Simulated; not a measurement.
**GW calculation of TiO2**

TiO2 (Fm-3m, 3 atoms in the cell), computed with G0W0 on PBE, plane waves, PAW, no spin polarisation.

The structure was built on a prototype by a generator. The geometry comes from this level: r2SCAN. It belongs to a series of runs on one base structure; here: bands and screening cutoff. Figures and captions count atoms from 1; the log counts them from 0 in places.

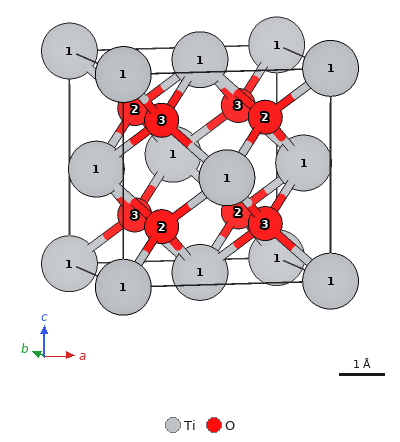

Figure 1. The structure as given in the input (ball-and-stick view of the cell 4 times as large as that of the calculation, set on its symmetry axes, seen slightly off an axis; atoms are numbered from 1 in the order of the input). Near neighbours in the crystal (not all of them lie inside the picture): Ti has 8 O at 2.08 Å; O has 4 Ti at 2.08 Å.

Results in brief

| quantity | value |
| --- | --- |
| outcome | converged |
| space group (tolerance 0.01 Å) | Fm-3m (225) |
| electrons treated | 24 |
| free energy | −3637.8199 eV |
| Fermi energy | 12.248 eV |
| gap on the k-point mesh | 1.14 eV |
| quasiparticle gap on the mesh | 2.21 eV |
| hardware | 2 threads of Arm Neoverse V2, 24 GiB of memory available, shared host |
| wall time | 2.5 s (CPU time 4.4 s) |
| peak memory | 0.27 GiB |

Remarks

The GW levels are not extrapolated in basis or mesh.

The input
```yaml
crystal:
  lattice:
    - [0.0, 2.3968272558, 2.3968272558]
    - [2.3968272558, 0.0, 2.3968272558]
    - [2.3968272558, 2.3968272558, 0.0]
  atoms:
    - { symbol: Ti, position: [0.0, 0.0, 0.0] }
    - { symbol: O, position: [0.25, 0.25, 0.25] }
    - { symbol: O, position: [0.75, 0.75, 0.75] }
kpoints:
  mp_grid: { grid: [4, 4, 4] }
hamiltonian:
  xc: pbe
scf:
  occupations: { method: fixed }
gw:
  n_empty_bands: 44
  ecut_chi: 80
  qp_bands: [v2, c2]
  qp_kpoints: band_edges
  screening: { model: contour_deformation }
```

Launch command:
```bash
dft run input.yaml --threads 2 --pin off --max-ram 3686MiB --backend cpu --events-out ev --progress --plain --runs-dir out
```

What the program printed
```
Engine: dft, aarch64-unknown-linux-gnu
Pseudopotentials: kind: paw
Pseudopotential: Ti, paw, valence charge 12, recommended cutoff 420 eV (normal), Ti.paw
Pseudopotential: O, paw, valence charge 6, recommended cutoff 420 eV (normal), O.paw
Functional definition: PBE
  parameter kappa = 0.804
  parameter beta = 0.06672455060314922
  exchange = pbe_x(kappa = kappa, mu = beta*pi^2/3)
  correlation = pbe_c(beta = beta)
Crystal: 3 atoms, lattice volume = 27.538 Å³
Basis set: ecut = 420 eV, 537 PW (Γ)
Bands: 16, of which v1, the nominal top of the filled ones, is band 12 counted from 1 (11 counted from 0)
Symmetry: 48 space group operations
Space group: Fm-3m (ITA 225), of the structure as read, at distance tolerance 3.0e-5 Å
k-points: 8 of 64
Non-local potential: Ti, projectors of the file, l = 0: 3, l = 1: 2, l = 2: 3, l = 3: 1
Non-local potential: O, projectors of the file, l = 0: 2, l = 1: 2, l = 2: 1
PAW form: soft (Blöchl's): semilocal exchange-correlation on the pseudo side does not see the compensation charge
PAW one-centre angular grid: Ti, 590 points (default); XC on 64 Gauss nodes
PAW one-centre angular grid: O, 110 points (default); XC on 64 Gauss nodes
Initial density: superposition of atomic densities (neutral atoms: chi_scale 0, normalization atom), corrected by the library's trained network
Initial wavefunctions: pseudopotential atomic-orbital guess
Functional: x = pbe(κ = 0.804, μ = 0.2195149727645171), c = pbe(β = 0.06672455060314922)
SCF iter   1: F=—  HF=-3637.818757 eV  |F-HF|=—  |Δ(HF+E_count)|=         —  Δρ=3.63e-3  dr2=1.68e-3  ethr=1.77e-3  ⟨swp⟩=4.0  Hψ=560  notcnv=0  defer=16
preconditioner: auto → none  [insulator: Δε(μ)=1.163 eV  Ē_g=9.967 eV  n_scr=14 (ndim 8)  ℏωp=28.3 eV  f_vac=0.023  ε∞_Penn≈9.1]
SCF iter   2: F=—  HF=-3637.820031 eV  |F-HF|=—  |Δ(HF+E_count)|=   1.27e-3  Δρ=3.65e-3  dr2=3.05e-3  ethr=7.01e-6  ⟨swp⟩=2.2  Hψ=261  notcnv=0  defer=16
SCF iter   3: F=—  HF=-3637.819767 eV  |F-HF|=—  |Δ(HF+E_count)|=   2.64e-4  Δρ=1.69e-3  dr2=5.44e-4  ethr=7.01e-6  ⟨swp⟩=2.1  Hψ=203  notcnv=0  defer=16
SCF iter   4: F=—  HF=-3637.819912 eV  |F-HF|=—  |Δ(HF+E_count)|=   1.45e-4  Δρ=4.67e-4  dr2=3.84e-5  ethr=2.27e-6  ⟨swp⟩=2.0  Hψ=174  notcnv=0  defer=16
SCF iter   5: F=—  HF=-3637.819927 eV  |F-HF|=—  |Δ(HF+E_count)|=   1.51e-5  Δρ=6.70e-5  dr2=7.38e-7  ethr=1.60e-7  ⟨swp⟩=2.8  Hψ=182  notcnv=0
SCF iter   6: F=-3637.819928 eV  HF=-3637.819928 eV  |F-HF|=3.69e-9  |Δ(HF+E_count)|=   4.70e-7  Δρ=5.54e-6  dr2=4.74e-9  ethr=4.17e-10  ⟨swp⟩=2.9  Hψ=459  notcnv=0
SCF 1 converged in 6 iterations: F = -3637.819928 eV  dr2 = 4.74e-9
  greatest PAW one-centre occupation: 0.999 electrons in one spin orbital (limit 2), on the Ti atom at site 0 (counted from 0), in its partial waves of l = 0
```

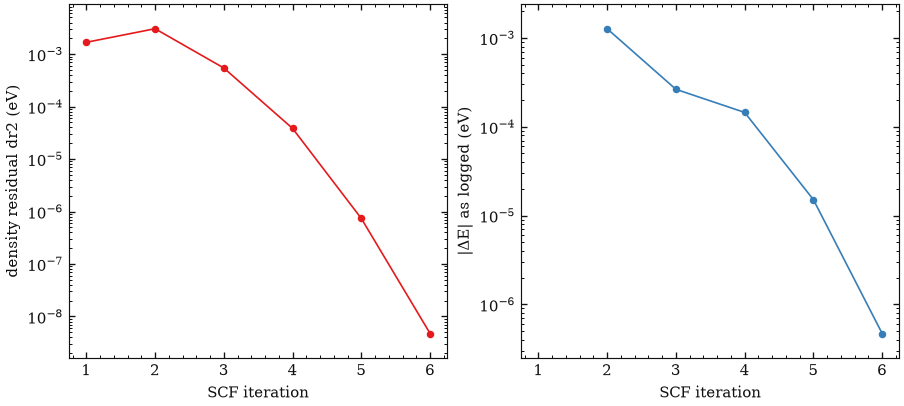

Figure 2. Convergence of the self-consistent field: density residual dr2 and size of the energy change against the SCF iteration. The residual falls almost steadily, with no more than small rises.

```
NSCF: frozen V_eff on 8 k-points
G₀W₀ screening: q 1/8
G₀W₀ screening: q 2/8 (q-point 5)
G₀W₀ screening: q 3/8 (q-point 6)
G₀W₀ screening: q 4/8 (q-point 2)
G₀W₀ screening: q 5/8 (q-point 4)
G₀W₀ screening: q 6/8 (q-point 8)
G₀W₀ screening: q 7/8 (q-point 3)
G₀W₀ screening: q 8/8 (q-point 7)
G₀W₀ self-energy: k 1/8
G₀W₀ self-energy: k 2/8
G₀W₀ self-energy: k 3/8
G₀W₀ self-energy: k 4/8
G₀W₀ self-energy: k 5/8
G₀W₀ self-energy: k 6/8
G₀W₀ self-energy: k 7/8
G₀W₀ self-energy: k 8/8
NSCF: frozen V_eff on 1 k-points
SCF converged after 6 iterations
Free energy (F): -3637.819928 eV
Harris-Foulkes:  -3637.819928 eV  (|F-HF|=3.69e-9)
Internal energy: -3637.819928 eV  (E = F + TS)
E sigma→0 (E₀):  -3637.819928 eV
Fermi energy:    12.248197 eV
--- Per-component energies (eV) ---
  E_band       = -138.659361
  E_kinetic    = 624.954704
  E_local      = -1291.212716  (includes V_loc(G=0)·N_el)
  E_nonlocal   = 98.773336
  E_hartree    = 489.798902
  E_xc         = -247.230901
  E_vxc        = -313.274737  (∫ρ·V_xc dr)
  E_paw        = -1360.752805  (= ΣΔE_a)
  E_vpaw       = -237.504405  (= ΣTr[D̂ρ^β])
  E_aug_tail   = 0.005060  (compensation charges beyond the density's cutoff)
  E_ewald      = -1952.155508
  E_smearing   = -0.000000  (= −TS)
  E_closure    = 0.000000  (closes the sum)
  Σ components = -3637.819928   (vs F -3637.819928, Δ=0.00e0)
--- Band table (eV; the first three rows and the last of 8) ---
  k-point 0: bands = ["-45.4682", "-21.5586", "-21.5586", "-21.5586", "-7.4825", "-3.6408", "6.2184", "6.2184", "6.2184", "11.3741", "11.3741", "11.3741", "13.3889", "13.3889", "17.6438", "17.6438"]
  k-point 1: bands = ["-45.4563", "-21.6902", "-21.5742", "-21.5742", "-6.8096", "-4.3591", "6.7337", "6.7337", "7.5950", "10.0710", "10.2944", "10.2944", "13.9974", "13.9974", "16.1607", "17.2693"]
  k-point 2: bands = ["-45.4445", "-21.8169", "-21.5898", "-21.5898", "-5.8961", "-5.1618", "7.3091", "7.3091", "8.8637", "8.9597", "9.7049", "9.7049", "13.7367", "13.7367", "15.1298", "17.2353"]
  k-point 7: bands = ["-45.4366", "-21.7327", "-21.7327", "-21.6368", "-5.3526", "-5.3526", "6.0197", "6.3375", "8.8893", "8.8893", "10.2677", "12.0049", "14.1292", "14.4702", "15.5374", "15.5374"]
--- G₀W₀: contour deformation, 7 samples at zero and on the imaginary axis and 1 off it, 64 q-points, 44 empty bands' worth ---
  eigenvalues of the whole cell's RPA ε∞ on this k-mesh (on a slab, of 1 + 4πα/V) = 10.2398, 10.2398, 10.2398; static W/v taken at q = 0 is 0.097658
  bands read: the sum over 56 bands ends inside a degenerate multiplet in 4 slots, whose members it reads at an even weight; the widest, k=0: bands 55 to 57 (counted from 1) at 2/3 each
  gw.qp_kpoints: band_edges: 8 of 8 stored k-points solved, in 1 pass; an edge of the gap read off the rows below is read off those points alone
    ik  band        ε_KS         Σx   Σc(E_QP)       V_xc       Z   E_QP_lin       E_QP  E_QP is
     0    11     11.3741   -26.2831     4.8965   -21.5697  0.7208    11.5566    11.5572  root
     0    12     11.3741   -26.2831     4.8965   -21.5697  0.7208    11.5566    11.5572  root
     0    13     13.3889   -12.5790    -7.5075   -21.4492  0.7074    14.8092    14.7516  root
     0    14     13.3889   -12.5790    -7.5075   -21.4492  0.7074    14.8092    14.7516  root
     1    11     10.2944   -24.7853     4.4135   -20.5406  0.7084    10.4626    10.4633  root
     1    12     10.2944   -24.7853     4.4135   -20.5406  0.7084    10.4626    10.4633  root
     1    13     13.9974   -14.0308    -7.1005   -22.4703  0.6945    15.3976    15.3364  root
     1    14     13.9974   -14.0308    -7.1005   -22.4703  0.6945    15.3976    15.3364  root
     2    11      9.7049   -25.8759     5.3646   -20.5713  0.6904     9.7648     9.7650  root
     2    12      9.7049   -25.8759     5.3646   -20.5713  0.6904     9.7648     9.7650  root
     2    13     13.7367   -13.0867    -7.6190   -22.1172  0.7008    15.2149    15.1482  root
     2    14     13.7367   -13.0867    -7.6190   -22.1172  0.7008    15.2149    15.1482  root
     3    11     11.1534   -26.3343     4.7977   -21.7641  0.7170    11.3798    11.3808  root
     3    12     11.1534   -26.3343     4.7977   -21.7641  0.7170    11.3798    11.3808  root
     3    13     13.7284   -12.6176    -7.9628   -21.9727  0.6961    15.1882    15.1208  root
     3    14     14.2448   -13.7671    -7.3158   -22.3879  0.6897    15.6121    15.5498  root
     4    11     10.3471   -25.6842     4.6583   -21.2549  0.7045    10.5747    10.5760  root
     4    12     10.7543   -25.5861     4.5423   -21.2526  0.7138    10.9622    10.9632  root
     4    13     13.9957   -12.9771    -8.0172   -22.3957  0.6897    15.4704    15.3971  root
     4    14     14.2252   -13.7128    -7.3075   -22.3439  0.6917    15.6121    15.5488  root
     5    11      9.6601   -25.6792     5.1359   -20.6295  0.6917     9.7462     9.7464  root
     5    12     11.0520   -26.0853     4.5164   -21.8558  0.7154    11.3373    11.3389  root
     5    13     13.7287   -13.1621    -7.4391   -21.9968  0.7038    15.1877    15.1243  root
     5    14     14.4538   -13.9668    -7.6021   -22.9018  0.6796    15.8591    15.7867  root
     6    11     10.1416   -25.4298     4.3183   -21.4522  0.7013    10.4795    10.4823  root
     6    12     12.2482   -26.6475     4.6257   -22.3164  0.7285    12.5414    12.5428  root
     6    13     14.0939   -12.7036    -8.4729   -22.5916  0.6820    15.5894    15.5091  root
     6    14     14.1027   -12.9815    -7.2352   -21.4725  0.6987    15.4118    15.3585  root
     7    11     10.2677   -25.3841     4.1871   -21.5616  0.7036    10.6294    10.6323  root
     7    12     12.0049   -26.5101     4.6943   -22.0806  0.7268    12.2685    12.2697  root
     7    13     14.1292   -12.8272    -8.2031   -22.4123  0.6846    15.5860    15.5113  root
     7    14     14.4702   -13.6832    -7.6020   -22.6010  0.6815    15.8556    15.7859  root
```

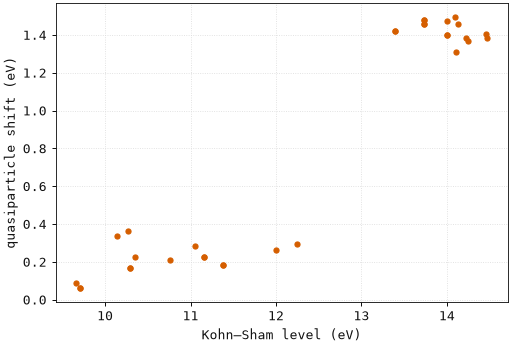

Figure 3. Quasiparticle corrections (linearised) against the Kohn–Sham levels, for the bands and k-points computed. On this mesh the gap goes from 1.14 to 2.21 eV.

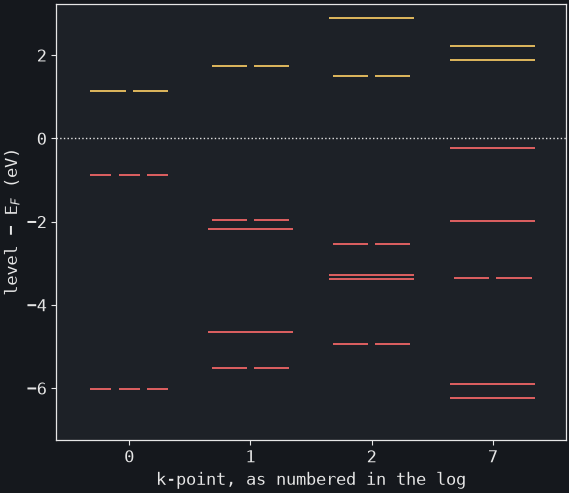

Figure 4. Kohn–Sham levels near the Fermi level (dotted) at the few k-points that the log prints; levels within 0.02 eV of each other stand side by side. Among these points the highest filled and lowest empty levels are 1.38 eV apart; the gap on the full mesh, 1.14 eV, has an edge at a point that isn't printed.
